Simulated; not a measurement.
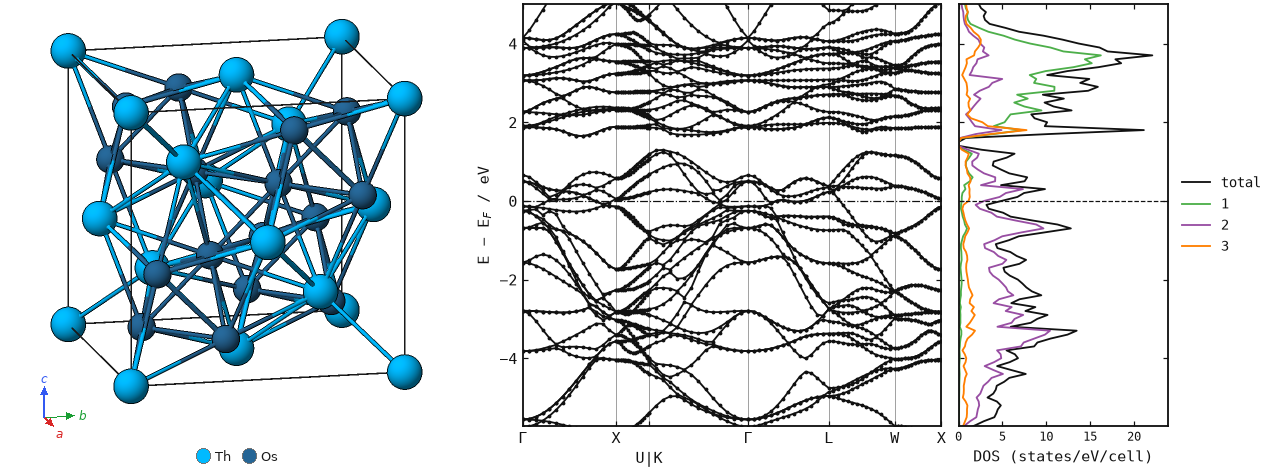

Band structure and density of states, beside the structure. Energies are counted from the Fermi level. The partial curves are projected on Löwdin-orthogonalised atomic shells.

Structure: ThOs2, space group Fd-3m, 6 atoms in the cell, MgCu2 type.

Level of theory: DFT PBE, scalar-relativistic, plane waves, PAW, no spin polarisation, 8×8×8 k mesh, 420 eV cutoff, Gaussian smearing of 0.05 eV.

**Assign each number in the legend. The candidates: Os 5d, Th 5f, Th 6d.**

1 is Th 5f; 2 is Os 5d; 3 is Th 6d.

**Metal, semiconductor or insulator?**

A metal: bands cross the Fermi level along this path.

Spin-orbit coupling is left out, which matters for Th and Os.

Timing: the PBE single point behind this (6 atoms in its input) took 27 s of wall time on 4 threads of Arm Neoverse V1, with a peak memory of 0.79 GiB. The host was shared, and the program was a development build.
